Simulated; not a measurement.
System: BeH$_{2}$.

```yaml
crystal:
  lattice:
    - [3.80849, 0.00000, 0.00000]
    - [0.00000, 3.80849, 0.00000]
    - [0.00000, 0.00000, 2.30200]
  atoms:
    - { symbol: Be, position: [0.00000, 0.00000, 0.00000] }
    - { symbol: Be, position: [0.50000, 0.50000, 0.50000] }
    - { symbol: H, position: [0.30286, 0.30286, 0.00000] }
    - { symbol: H, position: [0.19714, 0.80286, 0.50000] }
    - { symbol: H, position: [0.80286, 0.19714, 0.50000] }
    - { symbol: H, position: [0.69714, 0.69714, 0.00000] }
```

Space group P4₂/mnm; started from the rutile prototype, which need not be the ambient phase.

The calculation used DFT, PBEsol, plane waves, PAW.

Q: What will maps of the valence pseudo-density and electron localisation function show?

A: Be–H (1.57 Å): the density is about 0.37 e/Å³ at the midpoint; the ELF climbs to about 1 towards the hydrogen.
Be–H (1.63 Å): ρ is about 0.29 e/Å³ halfway; the ELF climbs to about 1 towards the hydrogen.

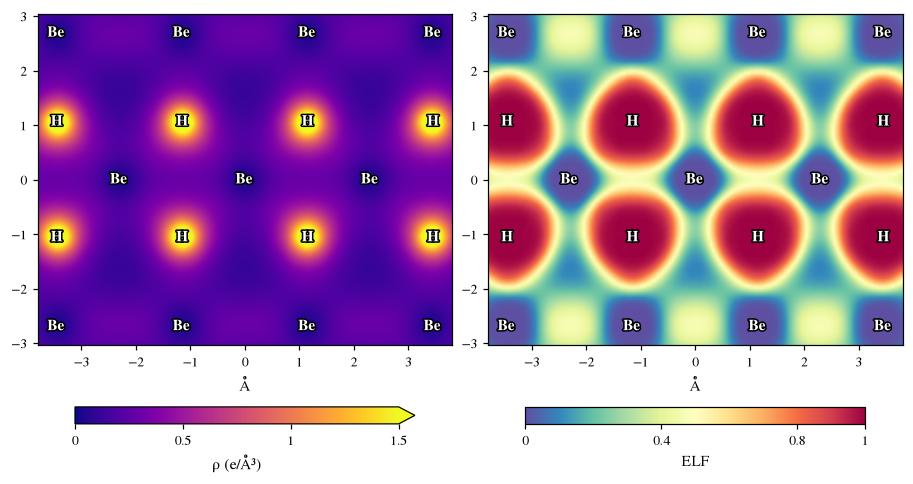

Computed valence pseudo-density and electron localisation function on the (11̄0) plane of the conventional cell, in this order. 

In a PAW calculation such maps are meaningful between the atoms, not at the nuclei.

Time and hardware: the PBEsol relaxation behind this (6 atoms in its input) needed 9.7 s on 2 threads of Arm Neoverse V1, with a peak memory of 0.32 GiB. The command was `dft run input.yaml --threads 2 --pin off --max-ram 2211MiB --backend cpu --events-out ev --progress --plain --runs-dir out`. The host was shared, and the program was a development build.
